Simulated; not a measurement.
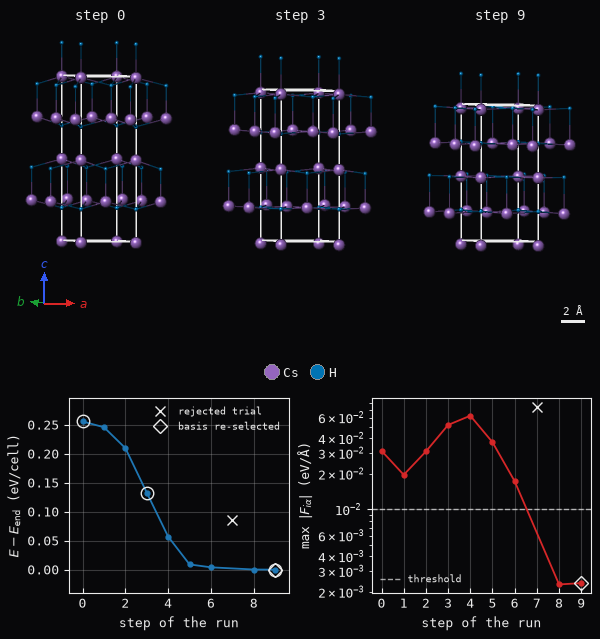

Frames of a relaxation of a crystal of CsH (built on the 4H polytype type), marked on the history of the run. A ball-and-stick model of the cell of the calculation, seen from a free direction.

Level of theory: DFT, r2SCAN+rVV10, plane waves, PAW. (plane-wave cutoff 500 eV; k-point mesh 6 × 6 × 2; occupations fermi dirac; smearing width 0.03 eV; no spin polarisation; cell and atoms relaxed; force threshold 0.01 eV/Å; at most 120 steps)

### Describe the path.

The largest moves relative to the cell, 0.43 Å, are those of Cs atoms. By element the largest moves are Cs 0.43 Å, H 0.41 Å. Cell: a = b 4.985 → 5.198 Å (+4.3 %), c 14.745 → 12.161 Å (−17.5 %). Volume −10.3 %. Among the contacts that change: Cs–H 4.368 → 3.004 Å, Cs–H 2.936 → 3.268 Å, Cs–H 3.004 → 3.076 Å, Cs–H 2.963 → 3.005 Å. New near contacts form: Cs–H (4.37 → 3.00 Å). Among the angles between lasting bonds that change: Cs–H–Cs 103.8° → 86.9°, H–Cs–H 103.8° → 86.9°, H–Cs–H 104.2° → 88.1°. The space group stays P6_3mc (No. 186). Over 7 accepted moves (9 points after the start) the energy falls by 0.256 eV per cell of the calculation. The largest force component goes from 0.031 to 0.0024 eV/Å. Pressure: 0.17 GPa at the start and −0.01 GPa at the end. The line search rejected the trial step at point 7 of the run, counted from 0. At 1 point the geometry stayed and the basis and grid were re-selected for the new cell (energy shift of 0.2 meV per cell of the calculation at most each time). Energy changes below include the shifts from bases selected anew. From step 0 to 3: H atoms move most (0.26 Å), volume +2.0 %, energy −0.123 eV per cell of the calculation. From step 3 to 9: H atoms move most (0.26 Å), volume −12.1 %, energy −0.133 eV per cell of the calculation.

```csv
step,"E − E(0), meV/atom","largest force component, eV/Å","pressure, GPa","volume, Å³/atom",note
0,0.00,0.0313,0.17,39.670,
1,-1.25,0.0196,0.05,40.141,
2,-5.75,0.0310,-0.35,41.286,
3,-15.37,0.0519,-0.50,40.454,
4,-24.87,0.0621,-0.48,38.941,
5,-30.86,0.0371,-0.14,36.136,
6,-31.48,0.0173,-0.10,35.912,
7,-21.23,0.0742,0.75,33.677,rejected
8,-31.95,0.0023,-0.01,35.570,
9,-31.98,0.0024,-0.01,35.570,"same geometry, new basis"
```

Time and hardware: the r2SCAN+rVV10 relaxation behind this (8 atoms in its input) took 3.6 min of wall time on 4 threads of Intel Xeon at 2.5 GHz (Skylake/Cascade Lake), with a peak memory of 1.6 GiB. The command was `dft run input.yaml --threads 4 --pin off --max-ram 4608MiB --backend cpu --events-out ev --progress --plain --runs-dir out`. The host was shared, so the time is rough. The program was a development build.
